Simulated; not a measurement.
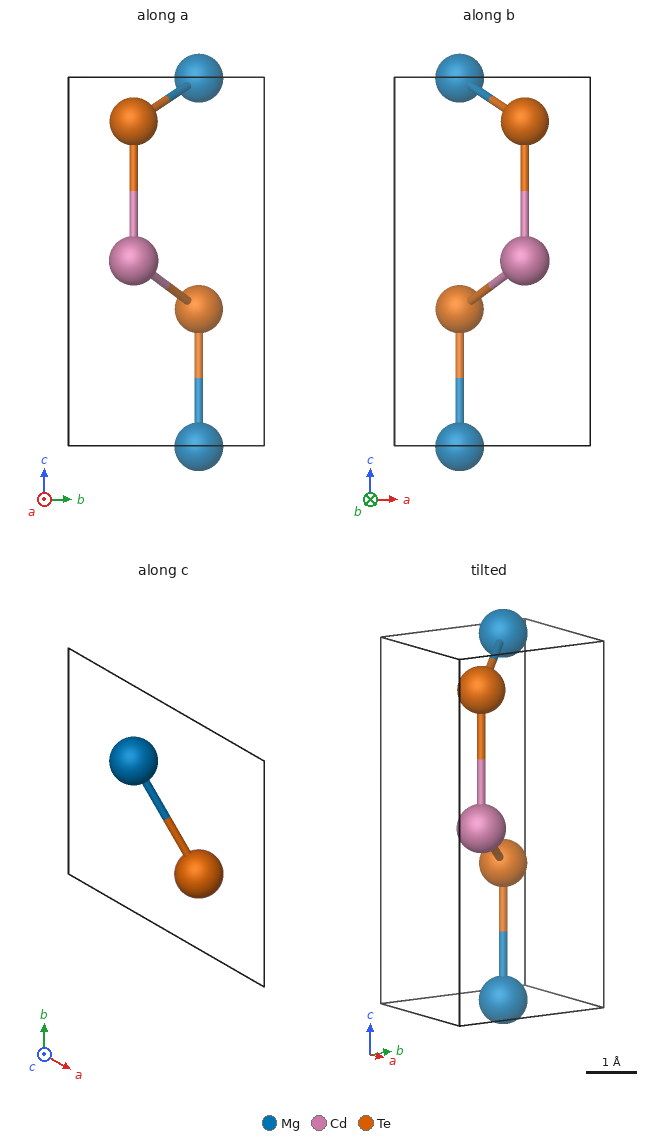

Structure drawing (ball-and-stick), viewed along the a axis, along the b axis, along the c axis and slightly off an axis. One conventional unit cell is framed, with atoms on its boundary repeated.

Lattice parameters: a = 4.607 Å, b = 4.607 Å, c = 7.519 Å, α = 90.00°, β = 90.00°, γ = 120.00°.

Q: Write the structure as a table of Wyckoff sites, with free fractional coordinates to two decimals.

A: Space group P3m1 (No. 156).
```csv
atom,site,x,y,z
Mg,1b,0.3333,0.6667,0.00
Cd,1c,0.6667,0.3333,0.50
Te,1b,0.3333,0.6667,0.37
Te,1c,0.6667,0.3333,0.88
```

Provenance: a structure type filled with these elements by a generator (whether the compound takes this form wasn't checked). It is drawn as it came out of a relaxation with DFT, r2SCAN, plane waves, PAW.

Time and hardware: the r2SCAN relaxation behind this (4 atoms in its input) took 1.9 min (wall time) on 2 threads of Intel Xeon at 2.5 GHz (Skylake/Cascade Lake). The host was shared, so the time is rough. The program was a development build.
